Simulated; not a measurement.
**Geometry relaxation of LaBi (part 2 of 3)**

The same run, continued: LaBi (P1, 8 atoms in the cell); DFT, PBEsol, plane waves, PAW, no spin polarisation; cutoff 420 eV, 6×6×2 k-mesh, Fermi–Dirac smearing of 0.05 eV. The structure was built on a prototype by a generator.

Geometry of the input (Å; fractional positions):
```
5.4520  -0.0150  0.0360
-2.7390  4.6670  0.0042
0.0840  0.0599  12.5025
La -0.0093  0.0137  -0.0353
La 0.3219  0.6461  0.1799
La 0.0211  0.0028  0.4527
La 0.6327  0.3370  0.6942
Bi 0.0189  0.0266  0.2283
Bi 0.3542  0.6459  0.5015
Bi -0.0145  -0.0031  0.7058
Bi 0.6466  0.3117  1.0022
```

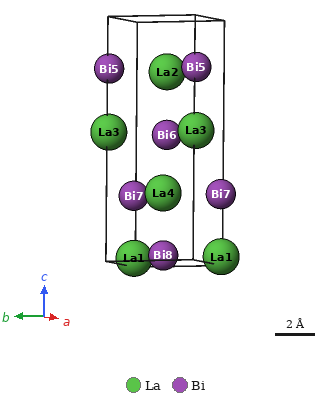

Figure 1. The geometry at step 12 of the log (spheres-only view of the reduced cell, seen at an oblique angle; atoms are numbered from 1 in the order of the input).

**Output, continued**
```
relax step   3: F+E_penalty+E_count = -73618.48751789 eV  Δ(F+E_penalty+E_count) = -7.830e-2 eV  max|allowed force component| = 9.466e-2 eV/Å  Δτ_max = 0.2000 Å  P = -0.160 GPa  Ω = 327.010 Å³  energy of the carried Pulay correction = -6.607e-4 eV  (8 SCF iters, dr2 threshold 8.00e-7 eV, accepted)
SCF 4 converged in 8 iterations: F = -73618.527345 eV  dr2 = 2.99e-7
relax step   4: F+E_penalty+E_count = -73618.52734526 eV  Δ(F+E_penalty+E_count) = -3.983e-2 eV  max|allowed force component| = 1.911e-1 eV/Å  Δτ_max = 0.2000 Å  P = +0.218 GPa  Ω = 324.750 Å³  energy of the carried Pulay correction = -5.040e-4 eV  (8 SCF iters, dr2 threshold 5.60e-7 eV, accepted)
SCF 5 converged in 8 iterations: F = -73618.682370 eV  dr2 = 4.39e-7
relax step   5: F+E_penalty+E_count = -73618.68236966 eV  Δ(F+E_penalty+E_count) = -1.550e-1 eV  max|allowed force component| = 3.695e-1 eV/Å  Δτ_max = 0.2000 Å  P = -0.080 GPa  Ω = 325.814 Å³  energy of the carried Pulay correction = -5.779e-4 eV  (8 SCF iters, dr2 threshold 8.00e-7 eV, accepted)
SCF 6 converged in 9 iterations: F = -73618.782404 eV  dr2 = 4.48e-7
relax step   6: F+E_penalty+E_count = -73618.78240398 eV  Δ(F+E_penalty+E_count) = -1.000e-1 eV  max|allowed force component| = 4.373e-1 eV/Å  Δτ_max = 0.1956 Å  P = -0.250 GPa  Ω = 324.615 Å³  energy of the carried Pulay correction = -4.946e-4 eV  (9 SCF iters, dr2 threshold 8.00e-7 eV, accepted)
SCF 7 converged in 9 iterations: F = -73618.976080 eV  dr2 = 2.11e-7
relax step   7: F+E_penalty+E_count = -73618.97608008 eV  Δ(F+E_penalty+E_count) = -1.937e-1 eV  max|allowed force component| = 2.226e-1 eV/Å  Δτ_max = 0.1130 Å  P = -0.461 GPa  Ω = 316.792 Å³  energy of the carried Pulay correction = +5.663e-5 eV  (9 SCF iters, dr2 threshold 8.00e-7 eV, accepted)
SCF 8 converged in 8 iterations: F = -73619.194347 eV  dr2 = 2.00e-7
relax step   8: F+E_penalty+E_count = -73619.19434680 eV  Δ(F+E_penalty+E_count) = -2.183e-1 eV  max|allowed force component| = 2.951e-1 eV/Å  Δτ_max = 0.1542 Å  P = -0.471 GPa  Ω = 305.881 Å³  energy of the carried Pulay correction = +8.486e-4 eV  (8 SCF iters, dr2 threshold 8.00e-7 eV, accepted)
SCF 9 converged in 8 iterations: F = -73619.559347 eV  dr2 = 3.70e-7
relax step   9: F+E_penalty+E_count = -73619.55934705 eV  Δ(F+E_penalty+E_count) = -3.650e-1 eV  max|allowed force component| = 4.662e-1 eV/Å  Δτ_max = 0.1433 Å  P = -0.598 GPa  Ω = 294.698 Å³  energy of the carried Pulay correction = +1.690e-3 eV  (8 SCF iters, dr2 threshold 8.00e-7 eV, accepted)
SCF 10 converged in 9 iterations: F = -73620.027121 eV  dr2 = 4.88e-8
relax step  10: F+E_penalty+E_count = -73620.02712062 eV  Δ(F+E_penalty+E_count) = -4.678e-1 eV  max|allowed force component| = 6.963e-1 eV/Å  Δτ_max = 0.1330 Å  P = -0.507 GPa  Ω = 282.890 Å³  energy of the carried Pulay correction = +2.612e-3 eV  (9 SCF iters, dr2 threshold 8.00e-7 eV, accepted)
SCF 11 converged in 8 iterations: F = -73620.598969 eV  dr2 = 1.60e-7
relax step  11: F+E_penalty+E_count = -73620.59896944 eV  Δ(F+E_penalty+E_count) = -5.718e-1 eV  max|allowed force component| = 3.338e-1 eV/Å  Δτ_max = 0.1960 Å  P = +0.146 GPa  Ω = 272.642 Å³  energy of the carried Pulay correction = +3.442e-3 eV  (8 SCF iters, dr2 threshold 8.00e-7 eV, accepted)
SCF 12 converged in 8 iterations: F = -73620.900620 eV  dr2 = 2.00e-7
relax step  12: F+E_penalty+E_count = -73620.90062049 eV  Δ(F+E_penalty+E_count) = -3.017e-1 eV  max|allowed force component| = 3.718e-1 eV/Å  Δτ_max = 0.1951 Å  P = -0.088 GPa  Ω = 276.261 Å³  energy of the carried Pulay correction = +3.146e-3 eV  (8 SCF iters, dr2 threshold 8.00e-7 eV, accepted)
SCF 13 converged in 7 iterations: F = -73621.201738 eV  dr2 = 7.83e-7
relax step  13: F+E_penalty+E_count = -73621.20173835 eV  Δ(F+E_penalty+E_count) = -3.011e-1 eV  max|allowed force component| = 2.529e-1 eV/Å  Δτ_max = 0.2000 Å  P = -0.037 GPa  Ω = 278.249 Å³  energy of the carried Pulay correction = +2.984e-3 eV  (7 SCF iters, dr2 threshold 8.00e-7 eV, accepted)
SCF 14 converged in 7 iterations: F = -73621.395054 eV  dr2 = 3.38e-7
relax step  14: F+E_penalty+E_count = -73621.39505379 eV  Δ(F+E_penalty+E_count) = -1.933e-1 eV  max|allowed force component| = 1.555e-1 eV/Å  Δτ_max = 0.1948 Å  P = +0.041 GPa  Ω = 278.869 Å³  energy of the carried Pulay correction = +2.934e-3 eV  (7 SCF iters, dr2 threshold 8.00e-7 eV, accepted)
SCF 15 converged in 7 iterations: F = -73621.492296 eV  dr2 = 4.70e-7
relax step  15: F+E_penalty+E_count = -73621.49229636 eV  Δ(F+E_penalty+E_count) = -9.724e-2 eV  max|allowed force component| = 1.429e-1 eV/Å  Δτ_max = 0.1908 Å  P = +0.170 GPa  Ω = 278.583 Å³  energy of the carried Pulay correction = +2.957e-3 eV  (7 SCF iters, dr2 threshold 8.00e-7 eV, accepted)
SCF 16 converged in 7 iterations: F = -73621.537534 eV  dr2 = 3.38e-7
relax step  16: F+E_penalty+E_count = -73621.53753383 eV  Δ(F+E_penalty+E_count) = -4.524e-2 eV  max|allowed force component| = 1.169e-2 eV/Å  Δτ_max = 0.1370 Å  P = +0.005 GPa  Ω = 279.465 Å³  energy of the carried Pulay correction = +2.886e-3 eV  (7 SCF iters, dr2 threshold 8.00e-7 eV, accepted)
SCF 17 converged in 6 iterations: F = -73621.538473 eV  dr2 = 8.68e-9
relax step  17: F+E_penalty+E_count = -73621.53847263 eV  Δ(F+E_penalty+E_count) = -9.388e-4 eV  max|allowed force component| = 2.375e-3 eV/Å  Δτ_max = 0.0225 Å  P = -0.001 GPa  Ω = 279.507 Å³  energy of the carried Pulay correction = +2.883e-3 eV  (6 SCF iters, dr2 threshold 1.87e-8 eV, accepted)
SCF 18 converged in 7 iterations: F = -73621.607181 eV  dr2 = 4.47e-11
relax step  18: F+E_penalty+E_count = -73621.60718100 eV  Δ(F+E_penalty+E_count) = -6.871e-2 eV  max|allowed force component| = 2.385e-3 eV/Å  Δτ_max = 0.0000 Å  P = +0.435 GPa  Ω = 279.507 Å³  stress off target by 1.15e0 GPa  SCF on the basis re-selected at this cell (its energy is not comparable with the rows above)  (7 SCF iters)
SCF 19 converged in 5 iterations: F = -73621.615180 eV  dr2 = 8.89e-8
relax step  19: F+E_penalty+E_count = -73621.61518003 eV  Δ(F+E_penalty+E_count) = -7.999e-3 eV  max|allowed force component| = 1.983e-3 eV/Å  Δτ_max = 0.0046 Å  P = -0.076 GPa  Ω = 282.146 Å³  energy of the carried Pulay correction = -2.045e-4 eV  (5 SCF iters, dr2 threshold 8.00e-7 eV, accepted)
SCF 20 converged in 5 iterations: F = -73621.615320 eV  dr2 = 3.32e-9
relax step  20: F+E_penalty+E_count = -73621.61532012 eV  Δ(F+E_penalty+E_count) = -1.401e-4 eV  max|allowed force component| = 2.216e-4 eV/Å  Δτ_max = 0.0010 Å  P = -0.002 GPa  Ω = 281.748 Å³  energy of the carried Pulay correction = -1.738e-4 eV  (5 SCF iters, dr2 threshold 2.08e-8 eV, accepted)
iter 1 solved again at ethr=2.37e-8 eV; its pass at ethr=3.10e-3 eV (dr2=2.47e-5 eV) is discarded
SCF iter   1: F=—  HF=-73621.615350 eV  |F-HF|=—  |Δ(HF+E_count)|=         —  Δρ=3.55e-5  dr2=1.02e-7  ethr=2.37e-8  ⟨swp⟩=6.6  Hψ=21436  notcnv=0
preconditioner: auto → Kerker (q_TF=auto, 2.311 Å⁻¹)  [metal: Δε(μ)=0.037 eV  Ē_g=15.888 eV  σ=0.050 eV  W_gap=0.18  n_scr=56 (ndim 8)  ℏωp=21.7 eV  f_vac=0.000  D(μ)=1.92/eV (n_scr^D=4)]
SCF iter   2: F=—  HF=-73621.615487 eV  |F-HF|=—  |Δ(HF+E_count)|=   1.37e-4  Δρ=1.80e-5  dr2=2.73e-8  ethr=9.79e-11  ⟨swp⟩=2.1  Hψ=4613  notcnv=0
SCF iter   3: F=—  HF=-73621.615487 eV  |F-HF|=—  |Δ(HF+E_count)|=   8.60e-7  Δρ=4.33e-7  dr2=4.62e-10  ethr=2.63e-11  ⟨swp⟩=1.0  Hψ=2520  notcnv=0
SCF iter   4: F=—  HF=-73621.615487 eV  |F-HF|=—  |Δ(HF+E_count)|=  2.91e-10  Δρ=1.71e-7  dr2=1.55e-10  ethr=1.00e-12  ⟨swp⟩=16.0  Hψ=17796  notcnv=0
SCF iter   5: F=-73621.615487 eV  HF=-73621.615487 eV  |F-HF|=1.46e-11  |Δ(HF+E_count)|=    0.00e0  Δρ=4.84e-8  dr2=2.70e-11  ethr=1.00e-12  ⟨swp⟩=7.0  Hψ=12694  notcnv=0
SCF 21 converged in 5 iterations: F = -73621.615487 eV  dr2 = 2.70e-11
relax step  21: F+E_penalty+E_count = -73621.61548741 eV  Δ(F+E_penalty+E_count) = -1.673e-4 eV  max|allowed force component| = 2.204e-4 eV/Å  Δτ_max = 0.0000 Å  P = -0.002 GPa  Ω = 281.748 Å³  stress off target by 4.11e-3 GPa  SCF on the basis re-selected at this cell (its energy is not comparable with the rows above)  (5 SCF iters)
basis re-selected at this cell: Δ(F+E_penalty+E_count) = -1.673e-4 eV, ΔP = -0.000 GPa vs the last step (what re-selecting the basis moved, of the pressure what is left beyond the Pulay correction that the steps carried, after the strain that the cell walked since its last selection, with what the two solves' SCF thresholds leave and, on support functions, any second-order correction that the steps lacked; it is no measure of the basis error at this ecutwfc). This SCF's stress stands 4.11e-3 GPa from its target on what of the cell is left free (relax.cell.stress_tol is 5.00e-2 GPa) and its largest allowed force component is 2.20e-4 eV/Å (relax.f_tol is 1.00e-2 eV/Å): within both
SCF converged after 5 iterations
Free energy (F): -73621.615487 eV
Harris-Foulkes:  -73621.615487 eV  (|F-HF|=1.46e-11)
Internal energy: -73621.599877 eV  (E = F + TS)
E sigma→0 (E₀):  -73621.607682 eV
Entropy (-TS):   -0.015610 eV (-1.951 meV/atom)
Fermi energy:    10.136773 eV
--- Per-component energies (eV) ---
  E_band       = -575.086828
  E_kinetic    = 1985.337128
  E_local      = -7742.958920  (includes V_loc(G=0)·N_el)
  E_nonlocal   = 2627.025231
  E_hartree    = 2565.971977
  E_xc         = -1152.135640
  E_vxc        = -1163.526639  (∫ρ·V_xc dr)
  E_paw        = -63357.208995  (= ΣΔE_a)
  E_vpaw       = -1412.905621  (= ΣTr[D̂ρ^β])
  E_aug_tail   = -0.001898  (compensation charges beyond the density's cutoff)
  E_ewald      = -8548.665807
  E_core_change = 1.037047  (= ΣΔE_core)
  E_smearing   = -0.015610  (= −TS)
  E_closure    = 0.000000  (closes the sum)
  Σ components = -73621.615487   (vs F -73621.615487, Δ=0.00e0)
--- Forces (eV/Å), atoms counted from 1 ---
  atom   1  La    -0.00005831    -0.00000002    -0.00000431
  atom   2  La    -0.00008075    -0.00007701     0.00005814
  atom   3  La    -0.00001411    -0.00017048     0.00010325
  atom   4  La     0.00009661     0.00022044    -0.00012628
  atom   5  Bi     0.00004585    -0.00000963    -0.00005838
  atom   6  Bi    -0.00014450    -0.00013766     0.00002198
  atom   7  Bi     0.00003711     0.00011097    -0.00005815
  atom   8  Bi     0.00011811     0.00006341     0.00006383
  max |Σ_I F_I| component: 8.49e-8 eV/Å
--- Stress (GPa, compression-positive) ---
       -0.001047      -0.000622      -0.000080
       -0.000622      -0.001202       0.000162
       -0.000080       0.000162      -0.004101
  P = ⅓ Tr σ = -0.0021 GPa (-0.021 kbar)
--- Band table (eV; the first three rows and the last of 40) ---
  k-point 0: bands = ["-22.4722", "-22.4617", "-22.4617", "-22.4528", "-11.4794", "-11.4794", "-11.4685", "-11.4647", "-11.4620", "-11.4620", "-11.4594", "-11.4550", "-11.4155", "-11.4139", "-11.4139", "-11.4134", "-11.4134", "-11.4114", "-11.4084", "-11.4084", "-11.4084", "-11.4084", "-11.4019", "-11.4019", "-6.3189", "-6.2109", "-6.2109", "-6.1805", "-6.1805", "-6.1328", "-6.1328", "-6.1328", "-6.1328", "-6.0917", "-6.0892", "-6.0892", "-0.3086", "0.1182", "0.1571", "0.1571", "7.9965", "7.9965", "8.5880", "9.8675", "9.8675", "9.8677", "9.8677", "9.9102", "9.9133", "9.9135", "10.4403", "10.4404", "10.4406", "10.4637", "10.4637", "11.4007", "11.4009", "11.4094", "11.9353", "12.0813", "12.0813", "12.0814", "12.0814"]
  k-point 1: bands = ["-22.4690", "-22.4690", "-22.4552", "-22.4552", "-11.4753", "-11.4752", "-11.4659", "-11.4659", "-11.4639", "-11.4639", "-11.4602", "-11.4602", "-11.4149", "-11.4149", "-11.4124", "-11.4124", "-11.4124", "-11.4124", "-11.4120", "-11.4120", "-11.4039", "-11.4039", "-11.4039", "-11.4039", "-6.2876", "-6.2876", "-6.1661", "-6.1661", "-6.1661", "-6.1661", "-6.1287", "-6.1287", "-6.1016", "-6.1016", "-6.1015", "-6.1015", "-0.1280", "-0.1279", "0.1833", "0.1833", "8.1534", "8.1534", "9.0835", "9.0835", "9.8636", "9.8636", "9.8638", "9.8638", "10.0551", "10.0551", "10.1254", "10.1254", "10.1255", "10.1255", "11.0293", "11.0293", "11.7904", "11.7904", "11.7905", "11.7905", "12.0946", "12.0946", "12.1066"]
  k-point 2: bands = ["-22.4693", "-22.4600", "-22.4600", "-22.4525", "-11.4815", "-11.4815", "-11.4697", "-11.4697", "-11.4677", "-11.4677", "-11.4651", "-11.4580", "-11.4139", "-11.4137", "-11.4130", "-11.4125", "-11.4125", "-11.4101", "-11.4086", "-11.4086", "-11.4081", "-11.4081", "-11.4035", "-11.4026", "-6.3000", "-6.2893", "-6.2893", "-6.2220", "-6.1544", "-6.1460", "-6.1126", "-6.1126", "-6.1031", "-6.0947", "-6.0947", "-6.0751", "-0.1390", "0.2376", "0.3008", "0.3008", "7.8143", "7.8144", "8.5956", "8.8386", "9.1249", "9.1249", "9.3590", "9.4228", "9.4228", "9.5063", "9.7977", "10.0519", "10.7074", "11.0355", "11.0355", "11.4438", "11.4901", "11.7175", "12.0317", "12.0317", "12.0674", "12.0674", "12.0869"]
  k-point 39: bands = ["-22.4556", "-22.4556", "-22.4556", "-22.4556", "-11.4838", "-11.4838", "-11.4838", "-11.4838", "-11.4796", "-11.4796", "-11.4796", "-11.4796", "-11.4123", "-11.4123", "-11.4123", "-11.4123", "-11.4074", "-11.4074", "-11.4074", "-11.4074", "-11.4060", "-11.4060", "-11.4060", "-11.4060", "-6.4002", "-6.4002", "-6.4002", "-6.4002", "-6.1056", "-6.1056", "-6.1056", "-6.1056", "-6.0528", "-6.0528", "-6.0528", "-6.0528", "0.6377", "0.6377", "0.6377", "0.6377", "7.1667", "7.1667", "7.1667", "7.1668", "8.6051", "8.6051", "8.6051", "8.6052", "8.7225", "8.7226", "8.7226", "8.7227", "11.7937", "11.7937", "11.7937", "11.7938", "12.0113", "12.0113", "12.0113", "12.0113", "12.0509", "12.0509", "12.0509"]
--- Relaxed structure (19 steps of the walk, 19 accepted, 2 SCFs on fresh bases) ---
  F+E_penalty+E_count = -73621.61548741 eV   max|allowed force component| = 2.204e-4 eV/Å   (the final SCF, on the basis selected at the relaxed cell)
  cell:  # Å, volume = 281.7482 Å³
    - [4.476873343178199, -1.2086925645884734, 0.005429391646133229]
    - [-3.268118556212522, 5.6856695637981955, -0.00044722569516421166]
    - [-0.018409278901238224, -0.009725976612125188, 13.102172647768883]
  atoms:
    - { symbol: La, position: [-0.003569136129044328, -0.002428003875455666, -0.03383765630543507] }
    - { symbol: La, position: [-0.003505274893269222, 0.49762477209599915, 0.21616081400298076] }
    - { symbol: La, position: [-0.0034864159411002317, -0.0023608542093698013, 0.4661610025740181] }
    - { symbol: La, position: [0.996408602268035, 0.49754890081887704, 0.7161633074540956] }
    - { symbol: Bi, position: [-0.003510775186357115, -0.002377685761069001, 0.21616246816477047] }
    - { symbol: Bi, position: [-0.0034795586520364485, 0.4976416367218769, 0.46616153311252595] }
    - { symbol: Bi, position: [-0.0035901809997352253, -0.0024502685363493107, 0.7161628978580846] }
    - { symbol: Bi, position: [0.9964229953335069, 0.4975686845454904, 0.9661612023389591] }
```

**File rho_z.tsv**
```
# z_ang	rho[e/angstrom^3]
# format = dft-planar-average/11
# lattice	4.476873343	-1.208692565	0.005429392
# lattice	-3.268118556	5.685669564	-0.000447226
# lattice	-0.018409279	-0.009725977	13.102172648
# sites	8
# site	57	-0.007420639	-0.009161735	-0.443365107
# site	57	-1.645968788	2.831464446	2.831934723
# site	57	-0.016474379	-0.013742903	6.107704064
# site	57	2.821562265	1.617581585	9.388482674
# site	83	-0.011926132	-0.011377679	2.832179980
# site	83	-1.650511108	2.829097748	6.107487439
# site	83	-0.021249060	-0.016557376	9.383271535
# site	83	2.816959764	1.615245199	12.663998324
0.000000	6.041855e-1
0.145580	4.636857e-1
0.291160	3.315235e-1
0.436740	2.317871e-1
0.582320	1.657205e-1
0.727899	1.229319e-1
0.873479	9.776762e-2
1.019059	8.442459e-2
1.164639	7.952929e-2
1.310219	8.151365e-2
1.455799	9.115156e-2
1.601379	1.108292e-1
1.746959	1.457811e-1
1.892538	2.013514e-1
2.038118	2.861249e-1
2.183698	4.069210e-1
2.329278	5.475808e-1
2.474858	6.798537e-1
2.620438	7.810578e-1
2.766018	8.354178e-1
2.911598	8.327394e-1
3.057177	7.736002e-1
3.202757	6.688415e-1
3.348337	5.347438e-1
3.493917	3.947144e-1
3.639497	2.769035e-1
3.785077	1.952791e-1
3.930657	1.418226e-1
4.076237	1.085067e-1
4.221817	8.991025e-2
4.367396	8.104603e-2
4.512976	7.967805e-2
4.658556	8.525916e-2
4.804136	9.948557e-2
4.949716	1.260163e-1
5.095296	1.706467e-1
5.240876	2.393064e-1
5.386456	3.424381e-1
5.532035	4.765660e-1
5.677615	6.163859e-1
5.823195	7.354556e-1
5.968775	8.148992e-1
6.114355	8.414915e-1
6.259935	8.096941e-1
6.405515	7.260303e-1
6.551095	6.041847e-1
6.696674	4.636832e-1
6.842254	3.315195e-1
6.987834	2.317827e-1
7.133414	1.657168e-1
7.278994	1.229292e-1
7.424574	9.776551e-2
7.570154	8.442272e-2
7.715734	7.952735e-2
7.861314	8.151135e-2
8.006893	9.114846e-2
8.152473	1.108246e-1
8.298053	1.457741e-1
8.443633	2.013414e-1
8.589213	2.861120e-1
8.734793	4.069069e-1
8.880373	5.475682e-1
9.025953	6.798444e-1
9.171532	7.810521e-1
9.317112	8.354160e-1
9.462692	8.327417e-1
9.608272	7.736064e-1
9.753852	6.688513e-1
9.899432	5.347564e-1
10.045012	3.947282e-1
10.190592	2.769156e-1
10.336171	1.952881e-1
10.481751	1.418285e-1
10.627331	1.085103e-1
10.772911	8.991246e-2
10.918491	8.104744e-2
11.064071	7.967898e-2
11.209651	8.525969e-2
11.355231	9.948555e-2
11.500811	1.260154e-1
11.646390	1.706446e-1
11.791970	2.393032e-1
11.937550	3.424350e-1
12.083130	4.765640e-1
12.228710	6.163850e-1
12.374290	7.354556e-1
12.519870	8.148993e-1
12.665450	8.414913e-1
12.811029	8.096937e-1
12.956609	7.260301e-1
```

Run time: the PBEsol relaxation behind this (8 atoms in its input) took 7.4 min of wall time on 4 threads of Intel Xeon Platinum 8488C (Sapphire Rapids), with a peak memory of 1.1 GiB. Launch command: `dft run input.yaml --threads 4 --pin off --max-ram 4608MiB --backend cpu --events-out ev --progress --plain --runs-dir out`. The host was shared, so the time is rough. The program was a development build.
